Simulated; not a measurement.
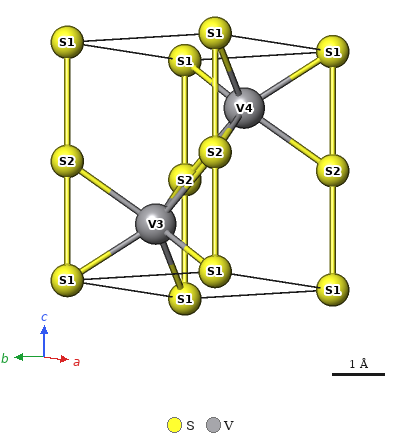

Figure 1. The starting structure (ball-and-stick view of the cell of the calculation, seen at an oblique angle; atoms are numbered from 1 in the order of the input). Near neighbours in the crystal (not all of them lie inside the picture): S has 2 S at 2.37 Å and 6 V at 2.12 Å; V has 6 S at 2.12 Å.

# Run report: VS, geometry relaxation (part 1 of 2)

- system: VS (4 atoms in the cell)
- method: DFT, LDA, PAW with the program's default frozen-core files, scalar-relativistic, no spin polarisation

The structure was built on a prototype by a generator; it need not be a known phase. Its volume is 0.73 times that of the source entry. It belongs to a series of runs on one base structure; here: anti_NiAs relaxed under pressure, PAW files. Figures and captions count atoms from 1; the log counts them from 0 in places.

## The program's output
```
Engine: dft, aarch64-unknown-linux-gnu
Pseudopotentials: kind: paw
Pseudopotential: S, paw, valence charge 6, recommended cutoff 420 eV (normal), S.paw
Pseudopotential: V, paw, valence charge 13, recommended cutoff 420 eV (normal), V.paw
Functional definition: SPW92
  exchange = slater_x
  correlation = pw_c
Crystal: 4 atoms, lattice volume = 38.177 Å³
Basis set: ecut = 420 eV, 747 PW (Γ)
Bands: 23, of which v1, the nominal top of the filled ones, is band 19 counted from 1 (18 counted from 0)
Symmetry: 24 space group operations
Space group: P63/mmc (ITA 194), of the structure as read, at distance tolerance 3.4e-5 Å
k-points: 76 of 1008
Non-local potential: S, projectors of the file, l = 0: 2, l = 1: 2, l = 2: 2
Non-local potential: V, projectors of the file, l = 0: 3, l = 1: 2, l = 2: 3, l = 3: 1
PAW form: soft (Blöchl's): semilocal exchange-correlation on the pseudo side does not see the compensation charge
PAW frozen core: S, regenerated for the run's functional, and the local potential with it (the file was generated under x = pbe(κ = 0.804, μ = 0.2195149727645171), c = pbe(β = 0.06672455060314922))
PAW frozen core: V, regenerated for the run's functional, and the local potential with it (the file was generated under x = pbe(κ = 0.804, μ = 0.2195149727645171), c = pbe(β = 0.06672455060314922))
PAW one-centre angular grid: S, 110 points (default); XC on 64 Gauss nodes
PAW one-centre angular grid: V, 590 points (default); XC on 64 Gauss nodes
Initial density: superposition of atomic densities (neutral atoms: chi_scale 0, normalization atom), corrected by the library's trained network
Initial wavefunctions: pseudopotential atomic-orbital guess
Functional: x = slater, c = lda
SCF iter   1: F=—  HF=-7458.600049 eV  |F-HF|=—  |Δ(HF+E_count)|=         —  Δρ=2.80e-2  dr2=3.61e-1  ethr=1.77e-3  ⟨swp⟩=5.1  Hψ=7656  notcnv=0
preconditioner: auto → Kerker (q_TF=auto, 2.726 Å⁻¹)  [metal: Δε(μ)=0.016 eV  Ē_g=8.625 eV  σ=0.100 eV  W_gap=0.04  n_scr=22 (ndim 8)  ℏωp=28.2 eV  f_vac=0.000  D(μ)=2.97/eV (n_scr^D=34)]
SCF iter   2: F=—  HF=-7458.531509 eV  |F-HF|=—  |Δ(HF+E_count)|=   6.85e-2  Δρ=1.16e-2  dr2=5.56e-2  ethr=9.50e-4  ⟨swp⟩=2.0  Hψ=2628  notcnv=0
SCF iter   3: F=—  HF=-7458.514821 eV  |F-HF|=—  |Δ(HF+E_count)|=   1.67e-2  Δρ=3.15e-3  dr2=2.90e-3  ethr=1.46e-4  ⟨swp⟩=2.0  Hψ=2568  notcnv=0
SCF iter   4: F=—  HF=-7458.514317 eV  |F-HF|=—  |Δ(HF+E_count)|=   5.04e-4  Δρ=8.02e-4  dr2=1.40e-4  ethr=7.63e-6  ⟨swp⟩=2.0  Hψ=2390  notcnv=0
SCF iter   5: F=—  HF=-7458.514300 eV  |F-HF|=—  |Δ(HF+E_count)|=   1.64e-5  Δρ=7.92e-5  dr2=1.63e-6  ethr=3.68e-7  ⟨swp⟩=2.1  Hψ=2391  notcnv=0
SCF iter   6: F=—  HF=-7458.514312 eV  |F-HF|=—  |Δ(HF+E_count)|=   1.18e-5  Δρ=2.60e-5  dr2=2.33e-7  ethr=2.63e-10  ⟨swp⟩=6.9  Hψ=7950  notcnv=0
SCF iter   7: F=-7458.514312 eV  HF=-7458.514312 eV  |F-HF|=3.40e-9  |Δ(HF+E_count)|=   4.34e-8  Δρ=4.54e-6  dr2=6.44e-9  ethr=2.63e-10  ⟨swp⟩=4.1  Hψ=6021  notcnv=0
SCF 1 converged in 7 iterations: F = -7458.514312 eV  dr2 = 6.44e-9
  greatest PAW one-centre occupation: 1.000 electrons in one spin orbital (limit 2), on the V atom at site 3 (counted from 0), in its partial waves of l = 1
relax step   1: F+E_penalty+E_count = -7458.51431195 eV  Δ(F+E_penalty+E_count) = +0.000e0 eV  max|allowed force component| = 6.939e-17 eV/Å  Δτ_max = 0.0000 Å  P = +105.065 GPa  Ω = 38.177 Å³  (7 SCF iters, dr2 threshold 1.00e-7 eV, accepted)
Crystal: 4 atoms, lattice volume = 37.449 Å³
Basis set: ecut = 420 eV, 713 PW (Γ)
Initial density: handed on by an earlier stage of this run
Initial wavefunctions: those handed on with the density
iter 1 solved again at ethr=1.17e-4 eV; its pass at ethr=3.10e-3 eV (dr2=4.45e-2 eV) is discarded
SCF iter   1: F=—  HF=-7458.459427 eV  |F-HF|=—  |Δ(HF+E_count)|=         —  Δρ=1.10e-2  dr2=4.43e-2  ethr=1.17e-4  ⟨swp⟩=1.1  Hψ=10403  notcnv=0
preconditioner: auto → Kerker (q_TF=auto, 2.735 Å⁻¹)  [metal: Δε(μ)=0.052 eV  Ē_g=8.899 eV  σ=0.100 eV  W_gap=0.13  n_scr=10 (ndim 8)  ℏωp=28.5 eV  f_vac=0.000  D(μ)=2.26/eV (n_scr^D=22)]
SCF iter   2: F=—  HF=-7458.448632 eV  |F-HF|=—  |Δ(HF+E_count)|=   1.08e-2  Δρ=6.02e-3  dr2=1.40e-2  ethr=1.16e-4  ⟨swp⟩=1.4  Hψ=1783  notcnv=0
SCF iter   3: F=—  HF=-7458.443282 eV  |F-HF|=—  |Δ(HF+E_count)|=   5.35e-3  Δρ=1.27e-3  dr2=6.58e-4  ethr=3.68e-5  ⟨swp⟩=2.0  Hψ=2482  notcnv=0
SCF iter   4: F=—  HF=-7458.443040 eV  |F-HF|=—  |Δ(HF+E_count)|=   2.43e-4  Δρ=4.08e-4  dr2=4.07e-5  ethr=1.73e-6  ⟨swp⟩=2.0  Hψ=2593  notcnv=0
SCF iter   5: F=—  HF=-7458.443036 eV  |F-HF|=—  |Δ(HF+E_count)|=   4.17e-6  Δρ=9.32e-5  dr2=2.07e-6  ethr=1.07e-7  ⟨swp⟩=2.1  Hψ=2483  notcnv=0
SCF iter   6: F=-7458.443035 eV  HF=-7458.443035 eV  |F-HF|=7.06e-8  |Δ(HF+E_count)|=   4.28e-7  Δρ=1.99e-5  dr2=1.03e-7  ethr=1.05e-9  ⟨swp⟩=5.6  Hψ=7418  notcnv=0
SCF 2 converged in 6 iterations: F = -7458.443035 eV  dr2 = 1.03e-7
[... from here on the iterations of each SCF are left out, up to the last one ...]
relax step   2: F+E_penalty+E_count = -7458.44303522 eV  Δ(F+E_penalty+E_count) = +7.128e-2 eV  max|allowed force component| = 2.637e-16 eV/Å  Δτ_max = 0.0000 Å  P = +115.903 GPa  Ω = 37.449 Å³  energy of the carried Pulay correction = +4.571e-4 eV  (6 SCF iters, dr2 threshold 4.00e-7 eV, accepted)
Crystal: 4 atoms, lattice volume = 37.833 Å³
Basis set: ecut = 420 eV, 725 PW (Γ)
preconditioner: auto → Kerker (q_TF=auto, 2.730 Å⁻¹)  [metal: Δε(μ)=0.055 eV  Ē_g=8.751 eV  σ=0.100 eV  W_gap=0.14  n_scr=10 (ndim 8)  ℏωp=28.3 eV  f_vac=0.000  D(μ)=1.95/eV (n_scr^D=22)]
SCF 3 converged in 6 iterations: F = -7459.023179 eV  dr2 = 1.17e-7
relax step   3: F+E_penalty+E_count = -7459.02317947 eV  Δ(F+E_penalty+E_count) = -5.801e-1 eV  max|allowed force component| = 3.469e-17 eV/Å  Δτ_max = 0.0000 Å  P = +109.585 GPa  Ω = 37.833 Å³  energy of the carried Pulay correction = +3.060e-4 eV  (6 SCF iters, dr2 threshold 4.00e-7 eV, accepted)
Crystal: 4 atoms, lattice volume = 37.480 Å³
Basis set: ecut = 420 eV, 727 PW (Γ)
preconditioner: auto → Kerker (q_TF=auto, 2.735 Å⁻¹)  [metal: Δε(μ)=0.019 eV  Ē_g=8.692 eV  σ=0.100 eV  W_gap=0.05  n_scr=10 (ndim 8)  ℏωp=28.4 eV  f_vac=0.000  D(μ)=2.74/eV (n_scr^D=36)]
SCF 4 converged in 6 iterations: F = -7459.007754 eV  dr2 = 1.99e-8
relax step   4: F+E_penalty+E_count = -7459.00775355 eV  Δ(F+E_penalty+E_count) = +1.543e-2 eV  max|allowed force component| = 1.087e-16 eV/Å  Δτ_max = 0.0000 Å  P = +113.702 GPa  Ω = 37.480 Å³  energy of the carried Pulay correction = +5.640e-4 eV  (6 SCF iters, dr2 threshold 4.00e-7 eV, accepted)
Crystal: 4 atoms, lattice volume = 37.528 Å³
Basis set: ecut = 420 eV, 763 PW (Γ)
preconditioner: auto → Kerker (q_TF=auto, 2.734 Å⁻¹)  [metal: Δε(μ)=0.015 eV  Ē_g=8.543 eV  σ=0.100 eV  W_gap=0.04  n_scr=10 (ndim 8)  ℏωp=28.4 eV  f_vac=0.000  D(μ)=3.07/eV (n_scr^D=36)]
SCF 5 converged in 6 iterations: F = -7459.163123 eV  dr2 = 1.69e-8
relax step   5: F+E_penalty+E_count = -7459.16312277 eV  Δ(F+E_penalty+E_count) = -1.554e-1 eV  max|allowed force component| = 1.295e-16 eV/Å  Δτ_max = 0.0000 Å  P = +110.195 GPa  Ω = 37.528 Å³  energy of the carried Pulay correction = +6.001e-4 eV  (6 SCF iters, dr2 threshold 4.00e-7 eV, accepted)
Crystal: 4 atoms, lattice volume = 37.223 Å³
Basis set: ecut = 420 eV, 733 PW (Γ)
preconditioner: auto → Kerker (q_TF=auto, 2.738 Å⁻¹)  [metal: Δε(μ)=0.013 eV  Ē_g=8.426 eV  σ=0.100 eV  W_gap=0.03  n_scr=10 (ndim 8)  ℏωp=28.5 eV  f_vac=0.000  D(μ)=3.97/eV (n_scr^D=50)]
SCF 6 converged in 6 iterations: F = -7459.002121 eV  dr2 = 1.68e-8
relax step   6: F+E_penalty+E_count = -7459.00212066 eV  Δ(F+E_penalty+E_count) = +1.610e-1 eV  max|allowed force component| = 1.249e-16 eV/Å  Δτ_max = 0.0000 Å  P = +110.737 GPa  Ω = 37.223 Å³  energy of the carried Pulay correction = +8.322e-4 eV  (6 SCF iters, dr2 threshold 4.00e-7 eV, accepted)
Crystal: 4 atoms, lattice volume = 37.018 Å³
Basis set: ecut = 420 eV, 735 PW (Γ)
preconditioner: auto → Kerker (q_TF=auto, 2.740 Å⁻¹)  [metal: Δε(μ)=0.014 eV  Ē_g=8.388 eV  σ=0.100 eV  W_gap=0.04  n_scr=10 (ndim 8)  ℏωp=28.6 eV  f_vac=0.000  D(μ)=3.42/eV (n_scr^D=36)]
SCF 7 converged in 6 iterations: F = -7458.882307 eV  dr2 = 6.55e-9
relax step   7: F+E_penalty+E_count = -7458.88230739 eV  Δ(F+E_penalty+E_count) = +1.198e-1 eV  max|allowed force component| = 2.174e-16 eV/Å  Δτ_max = 0.0000 Å  P = +109.240 GPa  Ω = 37.018 Å³  energy of the carried Pulay correction = +9.943e-4 eV  (6 SCF iters, dr2 threshold 4.00e-7 eV, accepted)
Crystal: 4 atoms, lattice volume = 36.563 Å³
preconditioner: auto → none  [metal: Δε(μ)=0.003 eV  Ē_g=8.389 eV  σ=0.100 eV  W_gap=0.01  n_scr=4 (ndim 8)  ℏωp=28.8 eV  f_vac=0.000  D(μ)=2.76/eV (n_scr^D=36)]
the search or the solves at the SCF's close seem to have found levels that the self-consistency loop had missed (the run counts 1). By its estimate they hold under 1e-12 electrons; where the run keeps them, the occupations were computed again with them
SCF 8 converged in 6 iterations: F = -7458.558303 eV  dr2 = 1.41e-9
relax step   8: F+E_penalty+E_count = -7458.55830340 eV  Δ(F+E_penalty+E_count) = +3.240e-1 eV  max|allowed force component| = 1.272e-16 eV/Å  Δτ_max = 0.0000 Å  P = +112.341 GPa  Ω = 36.563 Å³  energy of the carried Pulay correction = +1.284e-3 eV  (6 SCF iters, dr2 threshold 4.00e-7 eV, rejected (line search))
Crystal: 4 atoms, lattice volume = 36.904 Å³
preconditioner: auto → Kerker (q_TF=auto, 2.742 Å⁻¹)  [metal: Δε(μ)=0.037 eV  Ē_g=8.421 eV  σ=0.100 eV  W_gap=0.09  n_scr=10 (ndim 8)  ℏωp=28.7 eV  f_vac=0.000  D(μ)=3.27/eV (n_scr^D=36)]
SCF 9 converged in 8 iterations: F = -7458.805427 eV  dr2 = 1.44e-11
relax step   9: F+E_penalty+E_count = -7458.80542706 eV  Δ(F+E_penalty+E_count) = +7.688e-2 eV  max|allowed force component| = 1.064e-16 eV/Å  Δτ_max = 0.0000 Å  P = +110.440 GPa  Ω = 36.904 Å³  energy of the carried Pulay correction = +1.063e-3 eV  (8 SCF iters, accepted)
Crystal: 4 atoms, lattice volume = 36.932 Å³
preconditioner: auto → Kerker (q_TF=auto, 2.741 Å⁻¹)  [metal: Δε(μ)=0.029 eV  Ē_g=8.395 eV  σ=0.100 eV  W_gap=0.07  n_scr=10 (ndim 8)  ℏωp=28.7 eV  f_vac=0.000  D(μ)=3.22/eV (n_scr^D=36)]
SCF 10 converged in 6 iterations: F = -7458.824508 eV  dr2 = 2.15e-11
relax step  10: F+E_penalty+E_count = -7458.82450758 eV  Δ(F+E_penalty+E_count) = -1.908e-2 eV  max|allowed force component| = 2.220e-16 eV/Å  Δτ_max = 0.0000 Å  P = +109.448 GPa  Ω = 36.932 Å³  energy of the carried Pulay correction = +1.052e-3 eV  (6 SCF iters, dr2 threshold 4.00e-7 eV, accepted)
Crystal: 4 atoms, lattice volume = 36.909 Å³
preconditioner: auto → Kerker (q_TF=auto, 2.742 Å⁻¹)  [metal: Δε(μ)=0.040 eV  Ē_g=8.401 eV  σ=0.100 eV  W_gap=0.10  n_scr=10 (ndim 8)  ℏωp=28.7 eV  f_vac=0.000  D(μ)=3.24/eV (n_scr^D=36)]
SCF 11 converged in 6 iterations: F = -7458.808611 eV  dr2 = 7.39e-12
relax step  11: F+E_penalty+E_count = -7458.80861094 eV  Δ(F+E_penalty+E_count) = +1.590e-2 eV  max|allowed force component| = 1.804e-16 eV/Å  Δτ_max = 0.0000 Å  P = +110.002 GPa  Ω = 36.909 Å³  energy of the carried Pulay correction = +1.063e-3 eV  (6 SCF iters, dr2 threshold 4.00e-7 eV, accepted)
Initial wavefunctions: pseudopotential atomic-orbital guess (no wavefunctions were taken with the density)
preconditioner: auto → Kerker (q_TF=auto, 2.742 Å⁻¹)  [metal: Δε(μ)=0.025 eV  Ē_g=8.394 eV  σ=0.100 eV  W_gap=0.06  n_scr=10 (ndim 8)  ℏωp=28.7 eV  f_vac=0.000  D(μ)=3.21/eV (n_scr^D=36)]
SCF 12 converged in 7 iterations: F = -7458.990000 eV  dr2 = 3.45e-11
relax step  12: F+E_penalty+E_count = -7458.98999958 eV  Δ(F+E_penalty+E_count) = -1.814e-1 eV  max|allowed force component| = 1.249e-16 eV/Å  Δτ_max = 0.0000 Å  P = +115.532 GPa  Ω = 36.909 Å³  stress off target by 1.53e1 GPa  SCF on the basis re-selected at this cell (its energy is not comparable with the rows above)  (7 SCF iters)
basis re-selected at this cell: Δ(F+E_penalty+E_count) = -1.814e-1 eV, ΔP = +5.530 GPa vs the last step (what re-selecting the basis moved, of the pressure what is left beyond the Pulay correction that the steps carried, after the strain that the cell walked since its last selection, with what the two solves' SCF thresholds leave and, on support functions, any second-order correction that the steps lacked; it is no measure of the basis error at this ecutwfc). The dense FFT grid was sized anew with the basis: this SCF ran on 18×18×45 points, the steps before it on 24×24×32, so part of this shift can come from that change (see relax.cell in the input reference). This SCF's stress stands 1.53e1 GPa from its target on what of the cell is left free (relax.cell.stress_tol is 5.50e-2 GPa) and its largest allowed force component is 1.25e-16 eV/Å (relax.f_tol is 5.00e-3 eV/Å): not within both, so this SCF does not close the relaxation
Crystal: 4 atoms, lattice volume = 36.878 Å³
Basis set: ecut = 420 eV, 759 PW (Γ)
preconditioner: auto → none  [metal: Δε(μ)=0.013 eV  Ē_g=8.320 eV  σ=0.100 eV  W_gap=0.03  n_scr=4 (ndim 8)  ℏωp=28.7 eV  f_vac=0.000  D(μ)=2.61/eV (n_scr^D=36)]
SCF 13 converged in 6 iterations: F = -7459.041199 eV  dr2 = 2.66e-10
relax step  13: F+E_penalty+E_count = -7459.04119893 eV  Δ(F+E_penalty+E_count) = -5.120e-2 eV  max|allowed force component| = 1.272e-16 eV/Å  Δτ_max = 0.0000 Å  P = +112.517 GPa  Ω = 36.878 Å³  energy of the carried Pulay correction = +5.894e-5 eV  (6 SCF iters, dr2 threshold 4.00e-7 eV, accepted)
Crystal: 4 atoms, lattice volume = 36.819 Å³
preconditioner: auto → none  [metal: Δε(μ)=0.010 eV  Ē_g=8.271 eV  σ=0.100 eV  W_gap=0.02  n_scr=4 (ndim 8)  ℏωp=28.7 eV  f_vac=0.000  D(μ)=2.50/eV (n_scr^D=36)]
SCF 14 converged in 6 iterations: F = -7459.008124 eV  dr2 = 1.23e-10
relax step  14: F+E_penalty+E_count = -7459.00812415 eV  Δ(F+E_penalty+E_count) = +3.307e-2 eV  max|allowed force component| = 2.567e-16 eV/Å  Δτ_max = 0.0000 Å  P = +110.462 GPa  Ω = 36.819 Å³  energy of the carried Pulay correction = +1.264e-4 eV  (6 SCF iters, dr2 threshold 4.00e-7 eV, accepted)
Crystal: 4 atoms, lattice volume = 36.912 Å³
preconditioner: auto → none  [metal: Δε(μ)=0.009 eV  Ē_g=8.317 eV  σ=0.100 eV  W_gap=0.02  n_scr=4 (ndim 8)  ℏωp=28.7 eV  f_vac=0.000  D(μ)=2.56/eV (n_scr^D=36)]
SCF 15 converged in 6 iterations: F = -7459.075803 eV  dr2 = 5.23e-11
relax step  15: F+E_penalty+E_count = -7459.07580334 eV  Δ(F+E_penalty+E_count) = -6.768e-2 eV  max|allowed force component| = 9.252e-17 eV/Å  Δτ_max = 0.0000 Å  P = +110.187 GPa  Ω = 36.912 Å³  energy of the carried Pulay correction = +6.165e-5 eV  (6 SCF iters, dr2 threshold 4.00e-7 eV, accepted)
Crystal: 4 atoms, lattice volume = 36.917 Å³
preconditioner: auto → none  [metal: Δε(μ)=0.010 eV  Ē_g=8.303 eV  σ=0.100 eV  W_gap=0.02  n_scr=4 (ndim 8)  ℏωp=28.7 eV  f_vac=0.000  D(μ)=2.55/eV (n_scr^D=36)]
SCF 16 converged in 6 iterations: F = -7459.079237 eV  dr2 = 1.43e-13
relax step  16: F+E_penalty+E_count = -7459.07923663 eV  Δ(F+E_penalty+E_count) = -3.433e-3 eV  max|allowed force component| = 1.342e-16 eV/Å  Δτ_max = 0.0000 Å  P = +109.999 GPa  Ω = 36.917 Å³  energy of the carried Pulay correction = +6.021e-5 eV  (6 SCF iters, dr2 threshold 4.00e-7 eV, accepted)
SCF 17 converged in 6 iterations: F = -7459.079801 eV  dr2 = 1.86e-13
relax step  17: F+E_penalty+E_count = -7459.07980057 eV  Δ(F+E_penalty+E_count) = -5.639e-4 eV  max|allowed force component| = 1.110e-16 eV/Å  Δτ_max = 0.0000 Å  P = +110.041 GPa  Ω = 36.917 Å³  stress off target by 1.37e-1 GPa  SCF on the basis re-selected at this cell (its energy is not comparable with the rows above)  (6 SCF iters)
basis re-selected at this cell: Δ(F+E_penalty+E_count) = -5.639e-4 eV, ΔP = +0.042 GPa vs the last step (what re-selecting the basis moved, of the pressure what is left beyond the Pulay correction that the steps carried, after the strain that the cell walked since its last selection, with what the two solves' SCF thresholds leave and, on support functions, any second-order correction that the steps lacked; it is no measure of the basis error at this ecutwfc). This SCF's stress stands 1.37e-1 GPa from its target on what of the cell is left free (relax.cell.stress_tol is 5.50e-2 GPa) and its largest allowed force component is 1.11e-16 eV/Å (relax.f_tol is 5.00e-3 eV/Å): not within both, so this SCF does not close the relaxation
preconditioner: auto → none  [metal: Δε(μ)=0.010 eV  Ē_g=8.302 eV  σ=0.100 eV  W_gap=0.02  n_scr=4 (ndim 8)  ℏωp=28.7 eV  f_vac=0.000  D(μ)=2.55/eV (n_scr^D=36)]
SCF 18 converged in 6 iterations: F = -7459.079980 eV  dr2 = 1.32e-14
relax step  18: F+E_penalty+E_count = -7459.07997979 eV  Δ(F+E_penalty+E_count) = -1.792e-4 eV  max|allowed force component| = 1.989e-16 eV/Å  Δτ_max = 0.0000 Å  P = +110.000 GPa  Ω = 36.917 Å³  energy of the carried Pulay correction = +2.043e-7 eV  (6 SCF iters, dr2 threshold 4.72e-8 eV, accepted)
iter 1 solved again at ethr=5.20e-8 eV; its pass at ethr=3.10e-3 eV (dr2=1.98e-5 eV) is discarded
SCF iter   1: F=—  HF=-7459.079983 eV  |F-HF|=—  |Δ(HF+E_count)|=         —  Δρ=5.68e-7  dr2=1.95e-11  ethr=5.20e-8  ⟨swp⟩=3.0  Hψ=12346  notcnv=0
eigensolver tolerance schedule: the retry pair's looser diagonalisation over-reported the residual by 1013835.86 of it (diagonalisation noise at an unbounded share of the residual, at the tolerance the schedule requests for it); recorded, not acted on — ethr = c·dr2/N_el stays at c = 1.0e-1
SCF iter   2: F=—  HF=-7459.079979 eV  |F-HF|=—  |Δ(HF+E_count)|=   3.73e-6  Δρ=3.11e-7  dr2=7.78e-12  ethr=1.00e-12  ⟨swp⟩=3.1  Hψ=4337  notcnv=0
iter 3 did not close the SCF: its close was put off for the readings that it lacked (scf_convergence_deferred on its scf_iter line)
SCF iter   3: F=-7459.079979 eV  HF=-7459.079979 eV  |F-HF|=9.09e-13  |Δ(HF+E_count)|=  3.64e-12  Δρ=1.85e-7  dr2=1.84e-12  ethr=1.00e-12  ⟨swp⟩=1.0  Hψ=1748  notcnv=0
iter 4 did not close the SCF: its close was put off for the readings that it lacked (scf_convergence_deferred on its scf_iter line)
SCF iter   4: F=-7459.079979 eV  HF=-7459.079979 eV  |F-HF|=9.09e-13  |Δ(HF+E_count)|=    0.00e0  Δρ=1.90e-8  dr2=9.66e-14  ethr=1.00e-12  ⟨swp⟩=1.0  Hψ=1748  notcnv=0
iter 5 did not close the SCF: its close was put off for the readings that it lacked (scf_convergence_deferred on its scf_iter line)
SCF iter   5: F=-7459.079979 eV  HF=-7459.079979 eV  |F-HF|=0.00e0  |Δ(HF+E_count)|=    0.00e0  Δρ=8.70e-9  dr2=2.10e-14  ethr=1.00e-12  ⟨swp⟩=1.0  Hψ=1748  notcnv=0
iter 6 did not close the SCF: its close was put off for the readings that it lacked (scf_convergence_deferred on its scf_iter line)
SCF iter   6: F=-7459.079979 eV  HF=-7459.079979 eV  |F-HF|=9.09e-13  |Δ(HF+E_count)|=  9.09e-13  Δρ=4.89e-9  dr2=6.45e-15  ethr=1.00e-12  ⟨swp⟩=1.0  Hψ=1748  notcnv=0
SCF iter   7: F=-7459.079979 eV  HF=-7459.079979 eV  |F-HF|=9.09e-13  |Δ(HF+E_count)|=  1.82e-12  Δρ=1.81e-9  dr2=7.87e-16  ethr=1.00e-12  ⟨swp⟩=1.0  Hψ=3801  notcnv=0
SCF 19 converged in 7 iterations: F = -7459.079979 eV  dr2 = 7.87e-16
relax step  19: F+E_penalty+E_count = -7459.07997932 eV  Δ(F+E_penalty+E_count) = +4.727e-7 eV  max|allowed force component| = 1.712e-16 eV/Å  Δτ_max = 0.0000 Å  P = +110.000 GPa  Ω = 36.917 Å³  stress off target by 1.59e-3 GPa  SCF on the basis re-selected at this cell (its energy is not comparable with the rows above)  (7 SCF iters)
```

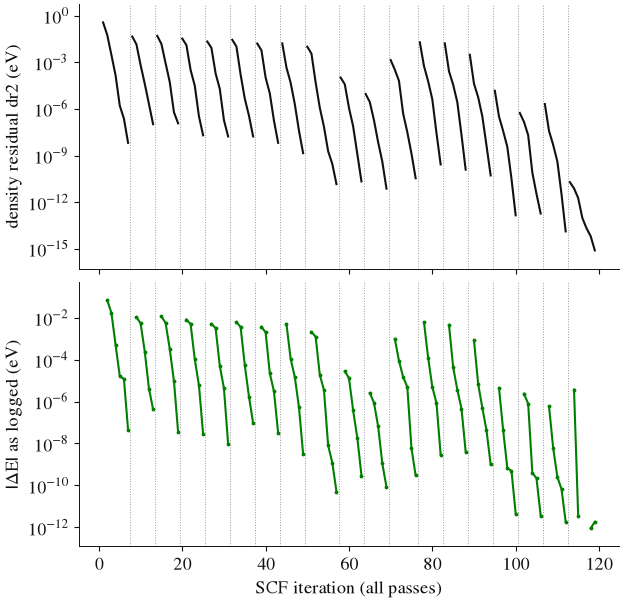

Figure 2. Convergence of the self-consistent field: density residual dr2 and size of the energy change against the SCF iteration. The dotted lines part the SCF passes of the relaxation: geometry steps, rejected trials and re-solves on a re-selected basis. The 19 passes take 6 to 8 iterations each, 119 in all.

Timing: the run behind this (4 atoms in its input) took 45 s of wall time on 2 threads of Arm Neoverse V1, with a peak memory of 0.36 GiB. Command: `dft run input.yaml --threads 2 --pin off --max-ram 5120MiB --backend cpu --events-out ev --progress --plain --runs-dir out`. The host was shared, so the time is rough. The program was a development build.
